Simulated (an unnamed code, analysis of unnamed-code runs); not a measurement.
**TiO2(101): segregation of N_O**

How does the energy of N_O change with depth under the (101) face of TiO2? Model: a cell of 108 host atoms with 1 O taken out and 1 N put in, a symmetric slab with vacuum.

Program: the unnamed code. Level of theory: plane-wave PAW DFT, PBEsol and LDA; a slab with vacuum, neutral defects. Results are calculated unless marked as measured.

## (1) The structure

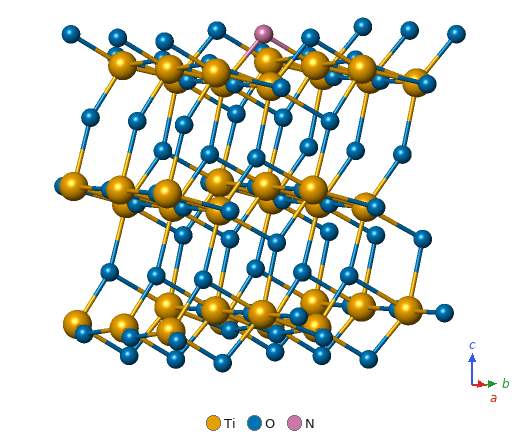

Start, viewed from the side, with the c axis up; titanium orange, oxygen blue, nitrogen pink. Some periodic images of atoms are drawn too.

The cell holds 108 atoms: 36 Ti, 71 O and 1 N. Cell: a = 11.348 Å, b = 11.003 Å, c = 22.000 Å, α = 90.0°, β = 90.0°, γ = 110.1°. It derives from TiO2 (space group I4_1/amd), repeated 3×2×1. Vacuum lies along c. Nearest the centre at fractional (0.574, 0.724, 0.710): N69 at 0.00 Å, Ti60 at 1.82 Å, Ti59 at 1.83 Å, O72 at 2.46 Å, O107 at 2.83 Å, O71 at 2.83 Å, O106 at 2.90 Å, O70 at 2.90 Å.

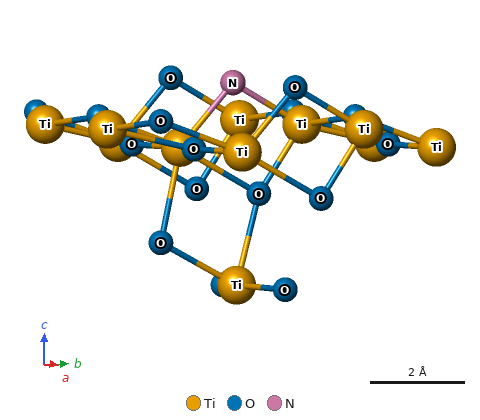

The atoms within 5 Å of the centre.

The cell's shortest repeat is 11.0 Å.

## (2) The clean slab

The slab is cut stoichiometric, symmetric and without a dipole, at the in-plane lattice of the database's bulk structure, and all its atoms relax. Miller indices refer to pymatgen's conventional standard cell, whose axes can be ordered otherwise than in the space-group symbol.

slab/input.yaml reads:

```yaml
crystal:
  lattice:
    - [1.300348, 3.551999, 0.0]
    - [-5.501451, 0.0, 0.0]
    - [0.0, 0.0, 22.0]
  atoms:
    - { symbol: Ti, position: [0.3183005, 0.6366009, 0.3200023] }
    - { symbol: Ti, position: [0.6018058, 0.2036116, 0.3600018] }
    - { symbol: Ti, position: [0.4523217, 0.9046435, 0.4800003] }
    - { symbol: Ti, position: [0.735827, 0.4716541, 0.5199997] }
    - { symbol: Ti, position: [0.586343, 0.172686, 0.6399982] }
    - { symbol: Ti, position: [0.8698483, 0.7396966, 0.6799977] }
    - { symbol: O, position: [0.4224165, 0.8448329, 0.3931457] }
    - { symbol: O, position: [0.1389111, 0.2778223, 0.3531462] }
    - { symbol: O, position: [0.7811951, 0.5623902, 0.3268579] }
    - { symbol: O, position: [0.4976898, 0.9953796, 0.2868584] }
    - { symbol: O, position: [0.5564377, 0.1128754, 0.5531437] }
    - { symbol: O, position: [0.2729324, 0.5458648, 0.5131442] }
    - { symbol: O, position: [0.9152164, 0.8304327, 0.4868558] }
    - { symbol: O, position: [0.6317111, 0.2634221, 0.4468563] }
    - { symbol: O, position: [0.690459, 0.3809179, 0.7131416] }
    - { symbol: O, position: [0.4069536, 0.8139073, 0.6731421] }
    - { symbol: O, position: [0.0492376, 0.0984753, 0.6468538] }
    - { symbol: O, position: [0.7657323, 0.5314646, 0.6068543] }
basis:
  ecutwfc: 420
  xc_grid: 2
hamiltonian:
  xc: pbesol
  pseudopotentials: { kind: paw, paw: { folder: soft_1 }, xc_functional: pbe }
kpoints:
  mp_grid: { grid: [6, 4, 1] }
scf:
  occupations: { method: fermi_dirac, width: 0.01 }
  max_iter: 100
relax:
  f_tol: 0.01
  max_steps: 100
  random_displacement: { amplitude: 0.03, seed: 4398 }
output:
  forces: true
  eigenvalues: true
```

Command:

```bash
$ dft run input.yaml --threads 32 --pin off --max-ram 84787MiB --backend cuda --events-out ev --progress --plain --runs-dir out --max-vram 78GiB
```

Numbers of over 12 decimals in the logs are rounded to 6 here.

Log:

```text
[...]
Engine: dft, aarch64-unknown-linux-gnu
[...]
Pseudopotential: Ti, paw, valence charge 12, recommended cutoff 420 eV (normal), soft_1/Ti.paw
Pseudopotential: O, paw, valence charge 6, recommended cutoff 420 eV (normal), soft_1/O.paw
Functional definition: PBEsol
[...]
Crystal: 18 atoms, lattice volume = 429.905 Å³
Basis set: ecut = 420 eV, 8395 PW (Γ), exchange–correlation on 54×80×300 points (8 copies of the dense FFT grid, shifted against one another)
Bands: 90, of which v1, the nominal top of the filled ones, is band 72 counted from 1 (71 counted from 0)
[...]
k-points: 14 of 24 (time reversal used)
[...]
Functional: x = pbesol(κ = 0.804, μ = 0.123457), c = pbesol(β = 0.046)
[...]
SCF 1 converged in 13 iterations: F = -21595.754323 eV  dr2 = 1.57e-6
[...]
relax step   1: F+E_penalty+E_count = -21595.75432280 eV  Δ(F+E_penalty+E_count) = +0.000e0 eV  max|allowed force component| = 3.795e0 eV/Å  Δτ_max = 0.0000 Å  (13 SCF iters, dr2 threshold 2.50e-6 eV, [...]
[...]
SCF 2 converged in 8 iterations: F = -21597.197478 eV  dr2 = 1.79e-5
[...]
relax step   2: F+E_penalty+E_count = -21597.19747786 eV  Δ(F+E_penalty+E_count) = -1.443e0 eV  max|allowed force component| = 2.044e0 eV/Å  Δτ_max = 0.1380 Å  (8 SCF iters, dr2 threshold 1.00e-4 eV,  [...]
[...]
SCF 5 converged in 11 iterations: F = -21597.826584 eV  dr2 = 6.73e-8
[...]
SCF 9 converged in 9 iterations: F = -21597.859453 eV  dr2 = 4.63e-8
[...]
SCF converged after 9 iterations
[...]
--- Relaxed structure (9 steps of the walk, 7 accepted, 0 SCFs on fresh bases) ---
[...]
```

It took 9 s on 1 × NVIDIA GB200 with 32 threads of Arm Neoverse V2, shared host; peak memory 1.1 GiB; 74 s of CPU time.

Step by step:

```tsv
step	energy less that of the first step (eV)	largest force component (eV/Å)
1	0.0000	3.7948
2	-1.4432	2.0442
3	-1.8946	1.1988
4	-1.7743	1.8073
5	-2.0723	0.3410
6	-2.0949	0.2276
7	-2.1036	0.0515
8	-2.1009	0.1372
9	-2.1051	0.0062
```

Relaxation steps 4, 8 were tried and not accepted.

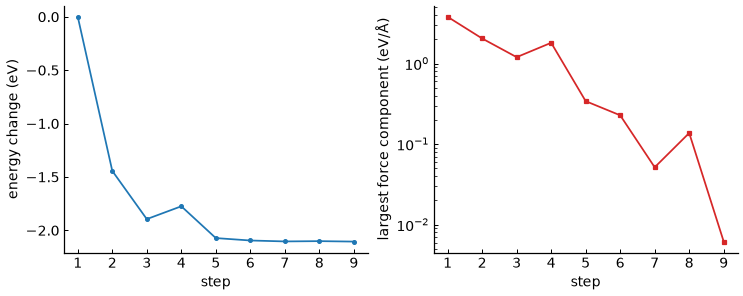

Energy and largest force along the relaxation.

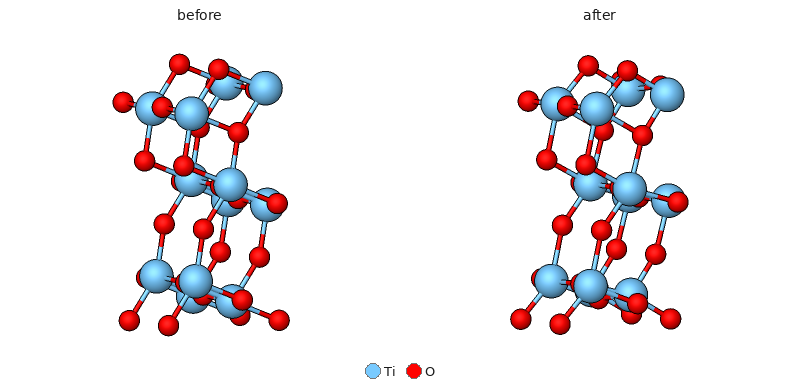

The structure before and after the relaxation, drawn at the same scale.

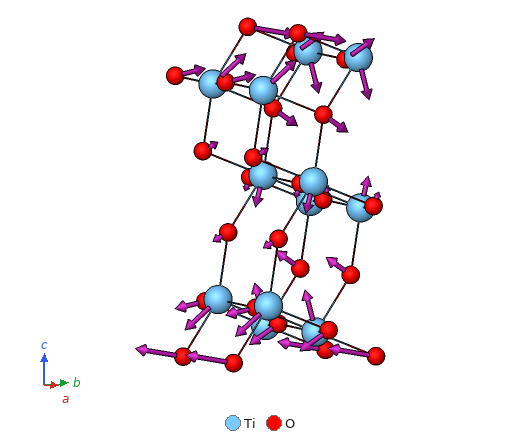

Displacements in the relaxation from the typed sites, exaggerated, the mean shift taken out; the longest in the cell stands for 0.35 Å. 2×1×1 cells are drawn. Some periodic images of atoms are drawn too.

The atoms that moved most (Å, from the sites as typed, ahead of the random displacement, the mean shift of all atoms taken out):

```tsv
atom	dx	dy	dz	length
O10	0.321	-0.117	0.060	0.347
O15	-0.321	0.117	-0.060	0.347
Ti5	-0.194	0.071	0.172	0.268
Ti2	0.194	-0.071	-0.172	0.268
Ti6	-0.062	0.022	-0.242	0.251
Ti1	0.062	-0.023	0.242	0.251
O9	0.181	-0.066	-0.126	0.230
O16	-0.181	0.066	0.125	0.230
```

Final coordinates:

```xyz
18
Lattice="1.3003 3.5520 0.0000 -5.5015 0.0000 0.0000 0.0000 0.0000 22.0000" Properties=species:S:1:pos:R:3
Ti   -3.0346    1.1060    7.2802
Ti   -0.1524    2.0650    7.7464
Ti   -4.4354    1.6184   10.7154
Ti   -1.6084    2.5976   11.2808
Ti   -0.3898    2.1515   14.2498
Ti   -3.0091    3.1100   14.7159
O    -3.9577    1.4439    8.7563
O    -1.1708    0.4238    7.7267
O    -1.9054    2.7067    7.0634
O    -4.5166    1.6487    6.3688
O     0.0208    2.0012   12.2083
O    -2.6355    0.9596   11.2318
O    -3.4084    3.2566   10.7645
O    -0.5632    2.2151    9.7878
O    -1.5270    2.5677   15.6273
O    -4.1383    1.5095   14.9324
O    -0.6718    0.2405   14.2696
O    -2.0861    2.7722   13.2399
```

With the common shift taken out, atoms move by up to 0.35 Å from the bulk-cut sites, and by up to 0.24 Å along the normal.

On a dense mesh the slab's energy differs by under 1 meV an atom, so the sampling is kept; the layers are compared at one sampling, where most of this error should cancel, which was not tested.

## (3) Does the supercell reconstruct?

The clean supercell is relaxed from displaced atoms, since a reconstruction that only the larger cell allows would otherwise be counted to the defect.

pristine.relax/input.yaml reads:

```yaml
crystal:
  lattice:
    - [3.901044, 10.655997, 0.0]
    - [-11.002902, 0.0, 0.0]
    - [0.0, 0.0, 22.0]
  atoms:
    - { symbol: Ti, position: [0.10379224, 0.31260371, 0.33091902] }
    - { symbol: Ti, position: [0.19378763, 0.08255584, 0.35210767] }
    - { symbol: Ti, position: [0.15187433, 0.4569605, 0.48706171] }
    - { symbol: Ti, position: [0.24376792, 0.23260653, 0.51276445] }
[... 98 atom lines left out ...]
    - { symbol: O, position: [0.9722829, 0.91812409, 0.48929546] }
    - { symbol: O, position: [0.87454224, 0.62488829, 0.44490147] }
    - { symbol: O, position: [0.90763069, 0.72421011, 0.71033393] }
    - { symbol: O, position: [0.80832685, 0.92633173, 0.67874537] }
    - { symbol: O, position: [0.68923939, 0.56905952, 0.64861597] }
    - { symbol: O, position: [0.92681949, 0.78182728, 0.60181249] }
basis:
  ecutwfc: 420
  xc_grid: 2
hamiltonian:
  xc: pbesol
  pseudopotentials: { kind: paw, paw: { folder: soft_1 }, xc_functional: pbe }
kpoints:
  mp_grid: { grid: [2, 2, 1] }
scf:
  occupations: { method: fermi_dirac, width: 0.01 }
  max_iter: 100
output:
  forces: true
relax:
  f_tol: 0.015
  max_steps: 80
  random_displacement: { amplitude: 0.05, seed: 4407 }
```

Log:

```text
[...]
Crystal: 108 atoms, lattice volume = 2579.432 Å³
Basis set: ecut = 420 eV, 50425 PW (Γ), exchange–correlation on 160×150×300 points (8 copies of the dense FFT grid, shifted against one another)
Bands: 540, of which v1, the nominal top of the filled ones, is band 432 counted from 1 (431 counted from 0)
[...]
k-points: 4
[...]
relax step   1: F+E_penalty+E_count = -129584.80650295 eV  Δ(F+E_penalty+E_count) = +0.000e0 eV  max|allowed force component| = 2.608e0 eV/Å  Δτ_max = 0.0000 Å  (14 SCF iters, dr2 threshold 5.63e-6 eV [...]
[...]
SCF iter   2: F=—  HF=-129586.603042 eV  |F-HF|=—  |Δ(HF+E_count)|=   2.39e-1  Δρ=2.74e-3  dr2=2.01e-1  ethr=1.23e-4  ⟨swp⟩=5.5  Hψ=2918  notcnv=0  defer=393
[...]
SCF iter   7: F=-129586.544847 eV  HF=-129586.544828 eV  |F-HF|=1.92e-5  |Δ(HF+E_count)|=   1.14e-5  Δρ=4.67e-5  dr2=5.76e-5  ethr=1.16e-8  ⟨swp⟩=3.0  Hψ=7409  notcnv=0
SCF 2 converged in 7 iterations: F = -129586.544847 eV  dr2 = 5.76e-5
[...]
SCF 5 converged in 8 iterations: F = -129587.156778 eV  dr2 = 1.85e-8
relax step   5: F+E_penalty+E_count = -129587.15677806 eV  Δ(F+E_penalty+E_count) = -3.244e-4 eV  max|allowed force component| = 7.369e-3 eV/Å  Δτ_max = 0.0033 Å  (8 SCF iters, accepted)
[...]
SCF converged after 8 iterations
[...]
```

Wall time 9.8 s (1 × NVIDIA GB200 with 32 threads); peak memory 2 GiB; 39 s of CPU time.

Atoms end at most 0.00 Å from the small cell's positions, so the small cell's structure is at least a local minimum.

(Part 1 of 3 ends here.)

[Logs are printed without paths, hosts, clocks, repeated set-up lines and the standing remarks that a program may print on its own settings, such as how far it seeks lower states.]

[Hosts, paths, dates, database ids (printed as entryN), source tags and the programs' standing remarks are cut or masked in the printed files.]

[Maps of the electrostatic potential energy from the unnamed code leave out the sawtooth potential of an applied field or a dipole correction, so their vacuum need not be flat.]
